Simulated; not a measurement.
```xyz
20
Lattice="4.0127 -4.0127 0.0000 4.0127 4.0127 0.0000 0.0000 0.0000 9.9665" Properties=species:S:1:pos:R:3 pbc="T T T"
Gd    0.0075    0.0012    9.9023
Gd    2.0213   -2.0127    5.0547
Gd    4.0202   -0.0138    9.9024
Gd    2.0066    2.0000    5.0548
Mg    4.0202   -2.0125    2.4952
Cu    2.0142   -0.0064    7.4786
Cu    4.0199    2.0003    2.4952
Cu    6.0267   -0.0061    7.4786
Cu    2.0141   -0.0061    2.4951
Cu    4.0202   -2.0126    7.4786
Cu    6.0268   -0.0063    2.4952
Cu    4.0203    2.0000    7.4785
Si    2.0203    2.0001    8.7420
Si    4.0206    0.0885    3.8765
Si    6.0202    2.0001    8.7423
Si    4.0205    3.9118    3.8765
Si    4.0205    4.0001    6.2150
Si    5.9317    2.0000    1.1141
Si    4.0205    0.0000    6.2149
Si    2.1085    2.0003    1.1139
```

Spin-polarised.

These are results of DFT PBE, scalar-relativistic, plane waves, PAW, not measurements.

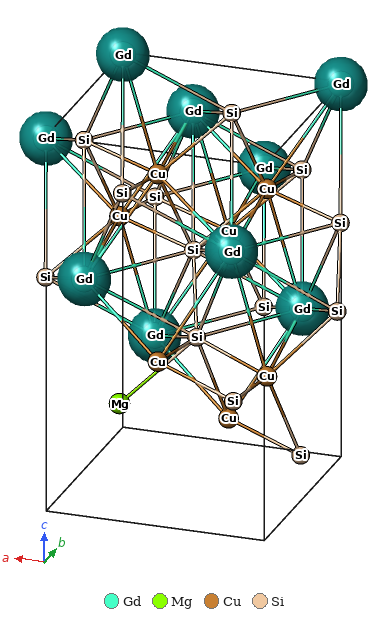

Gd$_{4}$MgCu$_{7}$Si$_{8}$ (cell with a defect). Isosurfaces of the magnetisation density (up minus down) at +1.5 (teal) and −1.5 e/Å³ (pink), seen at an oblique angle. Sticks mark near contacts.

The density is the valence pseudo-density of a PAW calculation; it isn't the true density close to the nuclei.

**Describe the spin distribution.**

The largest spin moments sit on Gd: +6.9 μB (×4) in one cell of 20 atoms: parallel moments (a ferromagnetic arrangement) in this solution. The cell of the calculation (20 atoms) carries 27.7 μB of net spin moment. Only one sign reaches the isovalue.

The PBE relaxation behind this (20 atoms in its input) took 4.7 min of wall time on 8 threads of Intel Xeon Platinum 8259CL (Skylake/Cascade Lake), with a peak memory of 2.9 GiB. Launch command: `dft run input.yaml --threads 8 --pin off --max-ram 14336MiB --backend cpu --events-out ev --progress --plain --runs-dir out`. The host was shared with other jobs. The program was a development build.
